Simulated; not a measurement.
# Calculations on Ti12H

### Relaxation

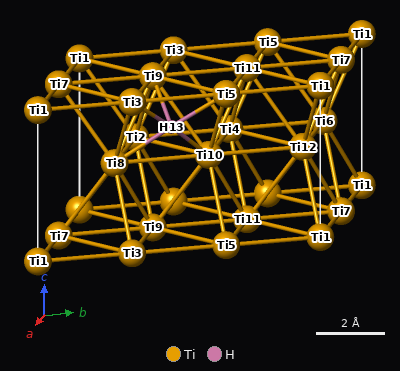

This is the input geometry for a relaxation of a defect cell of composition Ti12H. Style: ball-and-stick. Shown: the cell of the calculation, slightly off an axis.

It is an interstitial H in hcp Ti. The run was meant to prepare an end point of a later path (interstitial hop) calculation, from a guessed geometry; whether the relaxed structure still is that end point isn't judged here.

Theory: DFT PBEsol, scalar-relativistic, plane waves, PAW.

Input file:
```yaml
crystal:
  lattice:
    - [5.9, 0.0, 0.0]
    - [-4.425, 7.664325, 0.0]
    - [0.0, 0.0, 4.6846]
  atoms:
    - { symbol: Ti, position: [0.0, 0.0, 0.0] }
    - { symbol: Ti, position: [0.1666667, 0.2222222, 0.5] }
    - { symbol: Ti, position: [0.0, 0.3333333, 0.0] }
    - { symbol: Ti, position: [0.1666667, 0.5555556, 0.5] }
    - { symbol: Ti, position: [0.0, 0.6666667, 0.0] }
    - { symbol: Ti, position: [0.1666667, 0.8888889, 0.5] }
    - { symbol: Ti, position: [0.5, 0.0, 0.0] }
    - { symbol: Ti, position: [0.6666667, 0.2222222, 0.5] }
    - { symbol: Ti, position: [0.5, 0.3333333, 0.0] }
    - { symbol: Ti, position: [0.6666667, 0.5555556, 0.5] }
    - { symbol: Ti, position: [0.5, 0.6666667, 0.0] }
    - { symbol: Ti, position: [0.6666667, 0.8888889, 0.5] }
    - { symbol: H, position: [0.8291053, 0.4474105, 0.7593114] }
basis:
  ecutwfc: 420.0
kpoints:
  mp_grid: { grid: [4, 3, 5] }
hamiltonian:
  xc: pbesol
scf:
  occupations: { method: gaussian, width: 0.1 }
  lower_state_search: "off"
relax:
  f_tol: 0.03
  max_steps: 60
  adjacent_minimum: "off"
output:
  write_density: true
  write_potential: true
  elf: true
  volumetric_format: npy
```

Launched with:
```bash
dft run input.yaml --threads 4 --pin off --max-ram 10240MiB --backend cpu --events-out ev --progress --plain --runs-dir out
```

> Where does the relaxation end?

The largest moves, 0.047 Å, are those of Ti4 and H13. H13 goes along [1 −1 −3]. By element the largest moves are H 0.047 Å, Ti 0.046 Å. The cell doesn't change. Near-neighbour distances that change, for instance: Ti9–H13 2.025 → 2.094 Å, Ti3–Ti9 2.950 → 3.015 Å, Ti3–Ti9 (another image) 2.950 → 2.885 Å, Ti3–Ti5 2.950 → 3.006 Å. Among the angles between lasting bonds that change: Ti4–H13–Ti8 88.7° → 91.6°, Ti3–H13–Ti10 176.6° → 179.5°, Ti4–H13–Ti9 177.5° → 179.5°. After 2 accepted moves (3 points after the start) the energy has fallen by 47.8 meV per cell of the calculation. Largest force component: 0.35 eV/Å at the start, 0.024 eV/Å at the end. 1 step only repeated the SCF at the same geometry.

Final geometry:

```
CELL_PARAMETERS angstrom
5.90000 0.00000 0.00000
-4.42500 7.66432 0.00000
0.00000 0.00000 4.68460
ATOMIC_POSITIONS crystal
Ti 0.00035 0.00083 0.00449
Ti 0.16433 0.22033 0.50086
Ti 0.00300 0.33100 0.00117
Ti 0.17572 0.55890 0.49994
Ti 0.00246 0.67044 0.99886
Ti 0.16821 0.89050 0.49931
Ti 0.49804 0.99884 0.00192
Ti 0.66314 0.21820 0.50178
Ti 0.49168 0.33070 0.00088
Ti 0.66295 0.55832 0.50044
Ti 0.50177 0.66910 0.00072
Ti 0.66549 0.88841 0.49706
H 0.83195 0.44517 0.75189
```

Limits of the set-up: the periodic images lie only 4.7 Å apart, so the values are limited by the cell's size.

### Relaxation

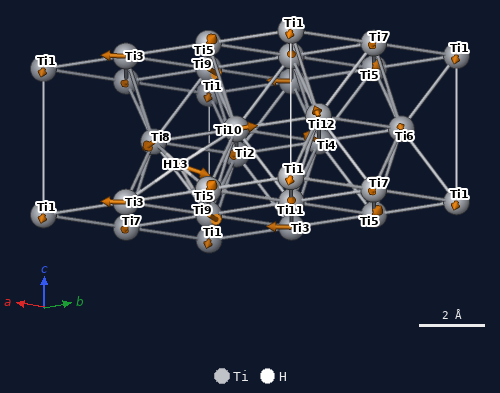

This is a relaxation of a defect cell of composition Ti$_{12}$H. The starting structure is drawn; orange arrows show the displacements, magnified 20 times.

Style: ball-and-stick. Shown: the cell of the calculation, from a free direction.

It is an interstitial H in hcp Ti. The run was meant to prepare an end point of a later path (interstitial hop) calculation, from a guessed geometry; whether the relaxed structure still is that end point isn't judged here.

Level of theory: DFT PBEsol, scalar-relativistic, plane waves, PAW. (plane-wave cutoff 420 eV; k-point mesh 4 × 3 × 5; occupations gaussian; smearing width 0.1 eV; no spin polarisation; atoms relaxed in a fixed cell; force threshold 0.03 eV/Å; at most 60 steps)

Q: Describe the change and its energy.

A: Over 2 accepted moves (3 points after the start) the energy falls by 49.5 meV per cell of the calculation. The largest force component goes from 0.35 to 0.028 eV/Å. 1 step only repeated the SCF at the same geometry. H13 moves most: 0.055 Å along [−1 1 −1]. By element the largest moves are H 0.055 Å, Ti 0.045 Å. The cell doesn't change. Among the contacts that change: Ti3–Ti9 2.950 → 3.020 Å, Ti3–Ti9 (another image) 2.950 → 2.881 Å, Ti4–H13 2.035 → 2.097 Å, Ti3–H13 2.027 → 2.087 Å. Among the angles between lasting bonds that change: Ti4–H13–Ti9 176.4° → 179.3°, Ti5–H13–Ti9 88.7° → 91.6°, Ti3–H13–Ti10 176.7° → 179.5°.

Limits of the set-up: the periodic images lie only 4.7 Å apart, so the values are limited by the cell's size.

### Path

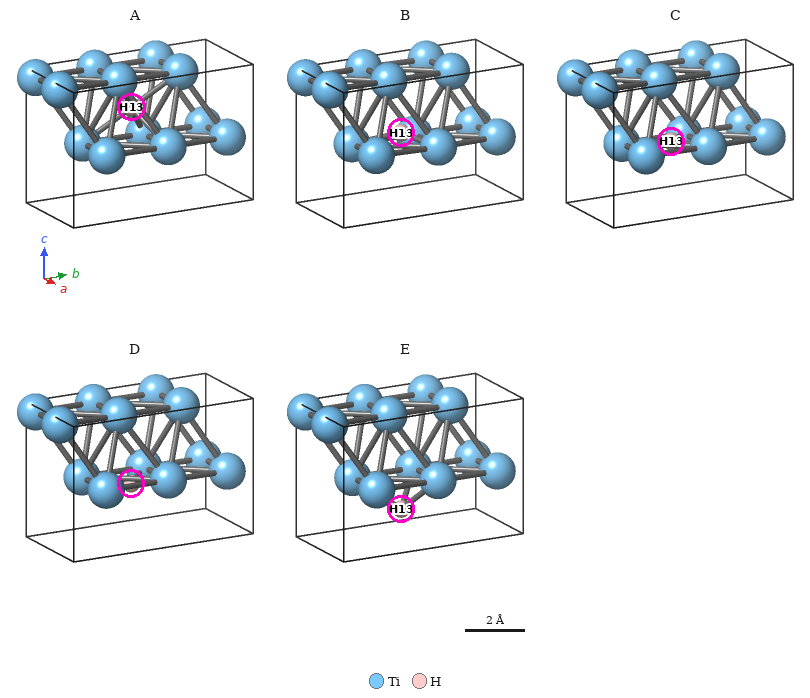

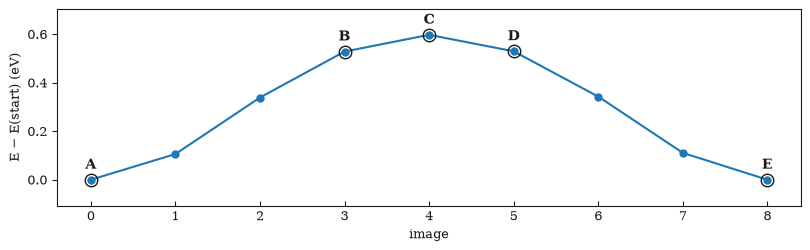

A search for the minimum-energy path of Ti with an interstitial H (13 atoms in the cell) by the nudged elastic band. Images are numbered from 0 (start) to 8 (end). Frames A to E are images 0, 3, 4, 5, 8. A ball-and-stick model of the simulation cell (origin moved), seen slightly off an axis. The moving atom is ringed, with any periodic copies. Bonds to atoms that aren't drawn are left out.

Computed with DFT PBEsol, scalar-relativistic, plane waves, PAW. Set-up: plane-wave cutoff 420 eV; k-point mesh 4 × 3 × 5; Gaussian smearing 0.1 eV; 7 movable images; climbing image; force threshold 0.05 eV/Å; iteration limit 27; starting path by straight interpolation.

> What happens along the path, and what is the barrier?

The H atom travels furthest, 2.35 Å from end to end, along −c, on a straight line. At the highest image its nearest neighbour (Ti) is 1.76 Å away, against 2.08 Å at the start, and the surrounding atoms stand up to 0.06 Å off the mean of their end positions. The barrier is about 0.60 eV in both directions, with image 4 at the top; the ends have the same energy. The band converged in 3 iterations. The largest component of the band force went from 0.36 to 0.049 eV/Å. The climbing image converged on the top of the path. A check of its curvatures didn't confirm a first-order saddle.

Limits of the set-up: the periodic images lie only 4.7 Å apart, so the values are limited by the cell's size.

Wall-clock times with 13 atoms in the input: PBEsol relaxation (2 runs), 33 to 38 s each; PBEsol path search, 8.6 min. They ran on 4 threads of Intel Xeon Platinum 8375C (Ice Lake). The times give a sense of scale, and aren't a controlled comparison. The hosts were shared with other jobs. The program was a development build.
